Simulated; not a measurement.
**Band-structure calculation, with input and output: KTaO₃**

The run: band-structure calculation of KTaO₃ (Pm-3m, 5 atoms in the cell). Method and program: DFT r2SCAN, scalar-relativistic, plane waves, PAW, no spin polarisation.

Figures and captions count atoms from 1; the log counts them from 0 in places.

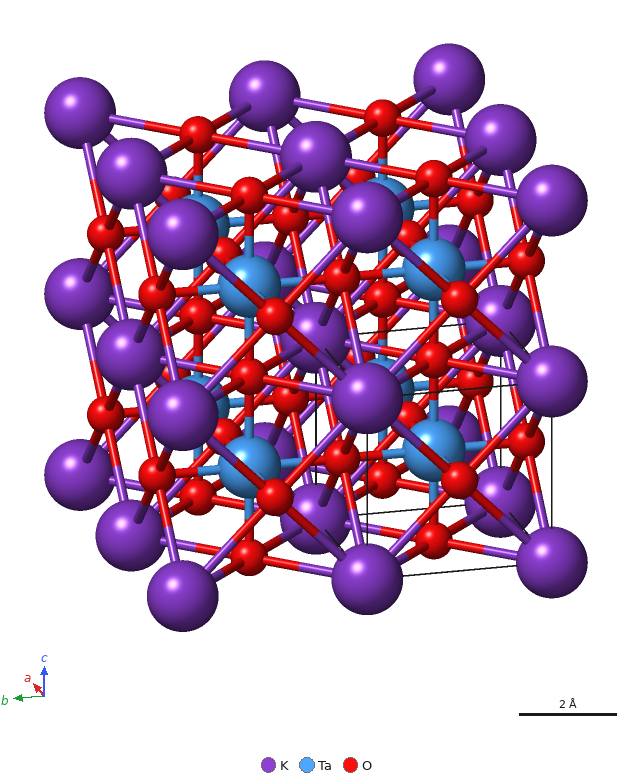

Fig. 1: The structure as given in the input (ball-and-stick view of the cell of the calculation, repeated 2 × 2 × 2, seen at an oblique angle).

Input file
```yaml
crystal:
  lattice:
    - [3.990169204, 0.0, 0.0]
    - [0.0, 3.990169204, 0.0]
    - [0.0, 0.0, 3.990169204]
  atoms:
    - { symbol: K, position: [0.0, 0.0, 0.0] }
    - { symbol: Ta, position: [0.5, 0.5, 0.5] }
    - { symbol: O, position: [0.0, 0.5, 0.5] }
    - { symbol: O, position: [0.5, 0.5, 0.0] }
    - { symbol: O, position: [0.5, 0.0, 0.5] }
basis:
  ecutwfc: 500
  ecutrho_ratio: 4
kpoints:
  mp_grid: { grid: [6, 6, 6] }
  band_path:
    path:
      - [[0.0, 0.0, 0.0], [0.0, 0.5, 0.0], [0.5, 0.5, 0.0], [0.0, 0.0, 0.0], [0.5, 0.5, 0.5], [0.0, 0.5, 0.0]]
      - [[0.5, 0.5, 0.5], [0.5, 0.5, 0.0]]
    npoints: 14
hamiltonian:
  xc: r2scan
scf:
  occupations: { method: gaussian, width: 0.05 }
  n_extra_bands: 17
output:
  forces: true
  stress: true
  eigenvalues: true
  populations: true
  dos: { projected: true, de: 0.02, nscf_kmesh: { grid: [9, 9, 9] } }
  bader: true
  write_density: true
  write_potential: true
  elf: true
  volumetric_format: npy
```

Run on 4 threads of Arm Neoverse V1, 24 GiB of memory available, shared host.

Launched with:
```bash
dft run input.yaml --threads 4 --pin off --max-ram 7168MiB --backend cpu --events-out ev --progress --plain --runs-dir out
```

What the program printed
```
scf.n_extra_bands = 17 over 20 filled bands (N_el = 40.0): the run solves 37 bands
Engine: dft, aarch64-unknown-linux-gnu
Pseudopotentials: kind: paw
Pseudopotential: K, paw, valence charge 9, recommended cutoff 500 eV (meta_gga), K.paw
Pseudopotential: Ta, paw, valence charge 13, recommended cutoff 500 eV (meta_gga), Ta.paw
Pseudopotential: O, paw, valence charge 6, recommended cutoff 500 eV (meta_gga), O.paw
Functional definition: r2SCAN
  parameter k0 = 0.174
  parameter k1 = 0.065
  parameter a1 = 4.9479
  exchange = r2scan_x(k0 = k0, k1 = k1, a1 = a1)
  correlation = r2scan_c
Crystal: 5 atoms, lattice volume = 63.529 Å³
Basis set: ecut = 500 eV, 1575 PW (Γ), exchange–correlation on 120×120×120 points (64 copies of the dense FFT grid, shifted against one another)
Bands: 37, of which v1, the nominal top of the filled ones, is band 20 counted from 1 (19 counted from 0)
Symmetry: 48 space group operations
Space group: Pm-3m (ITA 221), of the structure as read, at distance tolerance 4.0e-5 Å
k-points: 20 of 216
Non-local potential: K, projectors of the file, l = 0: 3, l = 1: 2, l = 2: 2
Non-local potential: Ta, projectors of the file, l = 0: 3, l = 1: 2, l = 2: 2, l = 3: 1
Non-local potential: O, projectors of the file, l = 0: 2, l = 1: 2, l = 2: 1
PAW form: soft (Blöchl's): semilocal exchange-correlation on the pseudo side does not see the compensation charge
PAW frozen core: K, regenerated for the run's functional (the file was generated under x = pbe(κ = 0.804, μ = 0.2195149727645171), c = pbe(β = 0.06672455060314922))
PAW frozen core: Ta, regenerated for the run's functional (the file was generated under x = pbe(κ = 0.804, μ = 0.2195149727645171), c = pbe(β = 0.06672455060314922))
PAW frozen core: O, regenerated for the run's functional (the file was generated under x = pbe(κ = 0.804, μ = 0.2195149727645171), c = pbe(β = 0.06672455060314922))
PAW one-centre angular grid: K, 302 points (default); XC on 160 Gauss nodes
PAW one-centre angular grid: Ta, 590 points (default); XC on 160 Gauss nodes
PAW one-centre angular grid: O, 302 points (default); XC on 160 Gauss nodes
Initial density: superposition of atomic densities (neutral atoms: chi_scale 0, normalization atom), corrected by the library's trained network
Initial wavefunctions: pseudopotential atomic-orbital guess
Functional: x = r2scan, c = r2scan; τ floored in thin density (d = 2e-4 eV/Å³)
SCF iter   1: F=—  HF=-13199.317652 eV  |F-HF|=—  |Δ(HF+E_count)|=         —  Δρ=1.03e-2  dr2=7.78e-2  dr2_τ=2.49e-1  ethr=1.77e-3  ⟨swp⟩=6.0  Hψ=3728  notcnv=0  defer=33
preconditioner: auto → Resta (q_TF=auto, 2.526 Å⁻¹)  ε∞=2.7  [insulator: Δε(μ)=2.850 eV  Ē_g=19.416 eV  σ=0.050 eV  W_gap=1.00  n_scr=18 (ndim 8)  ℏωp=25.5 eV  f_vac=0.013  D(μ)=0.00/eV (n_scr^D=0)  ε∞_Penn≈2.7]
SCF iter   2: F=—  HF=-13199.385686 eV  |F-HF|=—  |Δ(HF+E_count)|=   6.80e-2  Δρ=5.49e-3  dr2=6.10e-3  dr2_τ=4.63e-3  ethr=1.95e-4  ⟨swp⟩=2.0  Hψ=1311  notcnv=0  defer=228
SCF iter   3: F=—  HF=-13199.385906 eV  |F-HF|=—  |Δ(HF+E_count)|=   2.20e-4  Δρ=2.40e-3  dr2=2.02e-3  dr2_τ=2.22e-4  ethr=1.52e-5  ⟨swp⟩=2.6  Hψ=822  notcnv=0  defer=228
SCF iter   4: F=—  HF=-13199.385873 eV  |F-HF|=—  |Δ(HF+E_count)|=   3.22e-5  Δρ=2.93e-4  dr2=3.91e-5  dr2_τ=5.76e-6  ethr=5.05e-6  ⟨swp⟩=2.8  Hψ=879  notcnv=0  defer=228
SCF iter   5: F=—  HF=-13199.385879 eV  |F-HF|=—  |Δ(HF+E_count)|=   5.52e-6  Δρ=8.51e-5  dr2=5.80e-6  dr2_τ=2.92e-7  ethr=9.77e-8  ⟨swp⟩=2.9  Hψ=997  notcnv=0  defer=228
SCF iter   6: F=-13199.385879 eV  HF=-13199.385879 eV  |F-HF|=3.81e-8  |Δ(HF+E_count)|=   4.12e-7  Δρ=9.44e-6  dr2=2.91e-8  dr2_τ=1.69e-8  ethr=2.50e-10  ⟨swp⟩=12.9  Hψ=5666  notcnv=0
SCF 1 converged in 6 iterations: F = -13199.385879 eV  dr2 = 2.91e-8
  greatest PAW one-centre occupation: 0.998 electrons in one spin orbital (limit 2), on the Ta atom at site 1 (counted from 0), in its partial waves of l = 0
NSCF: frozen V_eff on 86 k-points
NSCF: frozen V_eff on 35 k-points
SCF converged after 6 iterations
Free energy (F): -13199.385879 eV
Harris-Foulkes:  -13199.385879 eV  (|F-HF|=3.81e-8)
Internal energy: -13199.385879 eV  (E = F + TS)
E sigma→0 (E₀):  -13199.385879 eV
Fermi energy:    9.692589 eV
--- Per-component energies (eV) ---
  E_band       = -289.464292
  E_kinetic    = 1149.442190
  E_local      = -2224.282343  (includes V_loc(G=0)·N_el)
  E_nonlocal   = 168.534805
  E_hartree    = 778.766662
  E_xc         = -559.899956
  E_vxc        = -726.488138  (∫ρ·V_xc dr)
  E_paw        = -9690.886337  (= ΣΔE_a)
  E_vpaw       = -256.489076  (= ΣTr[D̂ρ^β])
  E_aug_tail   = 0.003110  (compensation charges beyond the density's cutoff)
  E_vtau       = 42.282961  (kinetic-family band-sum trace: ∫τ·v_τ [+ j·A + Jᵃ·Aᵃ] dr)
  E_ewald      = -2820.015720
  E_core_change = -1.048288  (= ΣΔE_core)
  E_smearing   = -0.000000  (= −TS)
  E_closure    = 0.000000  (closes the sum)
  Σ components = -13199.385879   (vs F -13199.385879, Δ=0.00e0)
--- Forces (eV/Å), atoms counted from 1 ---
  atom   1  K     -0.00000000     0.00000000    -0.00000000
  atom   2  Ta     0.00000000    -0.00000000    -0.00000000
  atom   3  O      0.00000000     0.00000000     0.00000000
  atom   4  O      0.00000000     0.00000000    -0.00000000
  atom   5  O      0.00000000    -0.00000000    -0.00000000
  max |Σ_I F_I| component: 1.04e-28 eV/Å
--- Stress (GPa, compression-positive) ---
        0.001798      -0.000000       0.000000
       -0.000000       0.001798       0.000000
        0.000000       0.000000       0.001798
  P = ⅓ Tr σ = 0.0018 GPa (0.018 kbar)
--- Band table (eV; the first three rows and the last of 20) ---
  k-point 0: bands = ["-60.9578", "-26.7628", "-26.7628", "-26.7628", "-19.9775", "-10.1373", "-9.4793", "-9.4793", "-2.7635", "-2.7635", "-2.7635", "5.8982", "5.8982", "5.8982", "7.2960", "7.2960", "7.2960", "7.7406", "7.7406", "7.7406", "11.0052", "11.0052", "11.0052", "15.5385", "15.5385", "15.7776", "17.0429", "17.0429", "20.3172", "20.3172", "20.3172", "23.5408", "25.9558", "25.9558", "25.9558", "29.0545", "29.0545"]
  k-point 1: bands = ["-60.9577", "-26.7879", "-26.7619", "-26.7619", "-19.9706", "-10.0683", "-9.4741", "-9.3185", "-2.7535", "-2.7535", "-2.7303", "5.2104", "5.8734", "5.8734", "6.9227", "6.9227", "7.0767", "7.1775", "7.6274", "7.6274", "11.0419", "11.7751", "11.7751", "15.5486", "16.1255", "16.7366", "17.3935", "17.4618", "20.1269", "20.3984", "20.3984", "23.5189", "25.8437", "26.0067", "26.0067", "28.4824", "29.0746"]
  k-point 2: bands = ["-60.9575", "-26.8375", "-26.7600", "-26.7600", "-19.9570", "-10.0314", "-9.4633", "-8.8422", "-2.7334", "-2.7334", "-2.6631", "3.6209", "5.8340", "5.8340", "6.2984", "6.2984", "6.4491", "6.9545", "7.5403", "7.5403", "11.1176", "13.1397", "13.1397", "15.5642", "17.0068", "17.9262", "18.1383", "19.0177", "19.7652", "20.4573", "20.4573", "23.1654", "24.7454", "26.3834", "26.3834", "29.1606", "29.1817"]
  k-point 19: bands = ["-60.9564", "-26.8531", "-26.8531", "-26.8531", "-19.9212", "-8.5258", "-8.5258", "-8.5258", "-3.0168", "-3.0168", "-3.0168", "2.8324", "2.8479", "2.8479", "4.4494", "4.4494", "4.4494", "8.3800", "8.3800", "8.3800", "15.3000", "15.3000", "15.3000", "18.0462", "18.0462", "18.0462", "20.2063", "21.2200", "21.2200", "21.6844", "21.6844", "23.9377", "23.9377", "23.9377", "25.0777", "26.7585", "26.7585"]
--- Löwdin populations: 5 sites ---
  site symbol       q [e]
     0      K      8.1965
     1     Ta     11.2253
     2      O      6.7942
     3      O      6.7942
     4      O      6.7942
  spilling = 0.004891 (of n_electrons = 40.000000)
--- Bader charges: 5 sites ---
  site symbol  charge [e]  shift [e]
     0      K      0.8352     0.0000
     1     Ta      3.0408     0.0058
     2      O     -1.2920     0.0019
     3      O     -1.2920     0.0019
     4      O     -1.2920     0.0019
  estimated error of the sums over rays = 7.2e-4 e
```

File populations.tsv
```
# site	symbol	l	j	q
# orbitals = lowdin
# n_electrons = 40.000000
# spilling = 0.004891
0	K	0_3S	-	1.978660
0	K	0_4S	-	0.241223
0	K	1_3P	-	5.976576
1	Ta	0_5S	-	1.943787
1	Ta	0_6S	-	0.461257
1	Ta	1_5P	-	5.981751
1	Ta	2_5D	-	2.838530
2	O	0_2S	-	1.740994
2	O	1_2P	-	5.053199
3	O	0_2S	-	1.740994
3	O	1_2P	-	5.053199
4	O	0_2S	-	1.740994
4	O	1_2P	-	5.053199
```

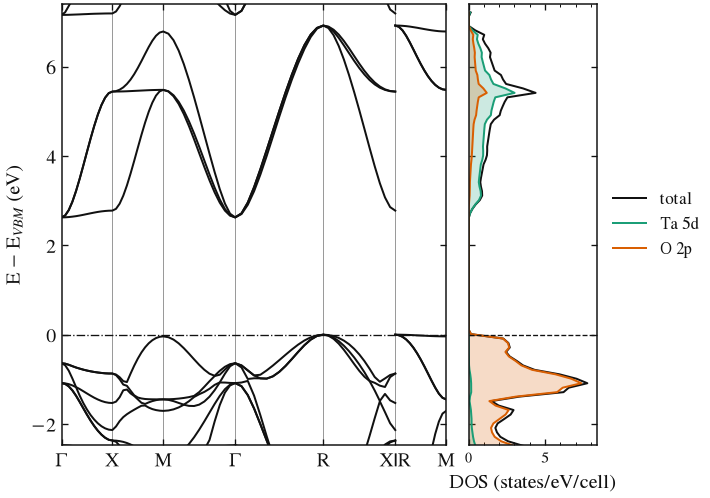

Fig. 2: Band structure along Γ–X–M–Γ–R–X|R–M and density of states (projected on Löwdin-orthogonalised atomic shells), with energies from the valence-band top. There is a gap of 2.63 eV on this path, indirect, from R to Γ.

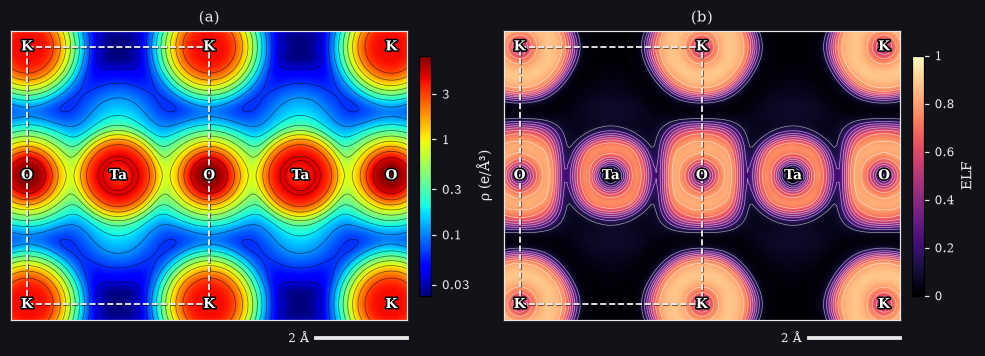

Fig. 3: (a) valence electron density; (b) ELF on the (011̄) plane of the conventional cell. The section cuts through K, Ta and O sites. Ta–O (2.00 Å): the density is about 0.86 e/Å³ at the midpoint; the ELF peaks at about 0.80 in the valence shell of O, 0.6 Å from its nucleus, and drops to about 0.20 between the two atoms. K–O (2.82 Å): ρ at the midpoint is about 0.1 e/Å³; the ELF is about 0.05 at the midpoint (ionic bonding with no shared pair). Away from the nuclei the density in this plane falls to 0.02 e/Å³ at its lowest. The strong features right at K and Ta lie inside the PAW spheres (semicore, d or f shells) and say nothing about bonding. In a PAW calculation such maps are meaningful between the atoms, not at the nuclei.

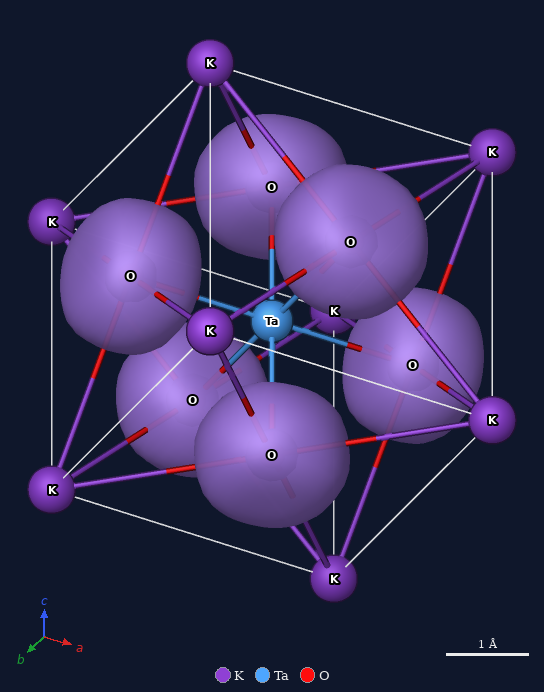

Fig. 4: Isosurface of the electron localisation function at 0.65 (purple), seen at an oblique angle. Core shells and regions of very low density are left out. Sticks mark near contacts. The outline is the cell set on symmetry axes. Profiles from the grid: Ta–O (2.00 Å): the ELF peaks at about 0.80 in the valence shell of O, 0.6 Å from its nucleus, and drops to about 0.20 between the two atoms. K–O (2.82 Å): the ELF is about 0.05 at the midpoint (two separate closed shells).

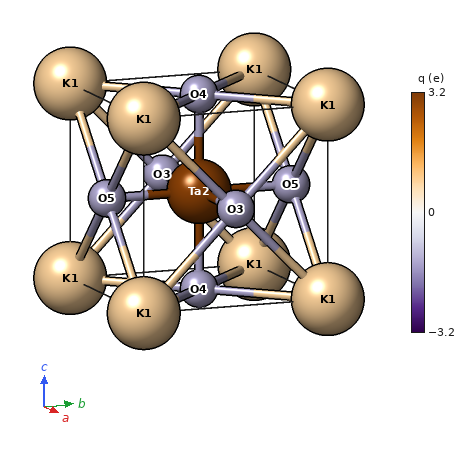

Fig. 5: Bader charges, as the colour of each atom (ball-and-stick view of the cell of the calculation, seen slightly off an axis; atoms are numbered from 1 in the order of the input). By element: K +0.84, Ta +3.04 and O −1.29 e.

Summary

```json
{"quantity": "outcome", "value": "converged"}
{"quantity": "space group (tolerance 0.01 Å)", "value": "Pm-3m (221)"}
{"quantity": "electrons treated", "value": "40"}
{"quantity": "free energy", "value": "−13199.3859 eV"}
{"quantity": "Fermi energy", "value": "9.693 eV"}
{"quantity": "gap on the k-point mesh", "value": "2.63 eV"}
{"quantity": "gap on the band path", "value": "2.63 eV"}
{"quantity": "pressure", "value": "0.00 GPa"}
{"quantity": "largest force (length of the vector)", "value": "under 0.001 eV/Å"}
{"quantity": "wall time", "value": "18 s (CPU time 69 s)"}
{"quantity": "peak memory", "value": "0.5 GiB"}
```

Remarks

Spin–orbit coupling is left out, which matters for Ta.
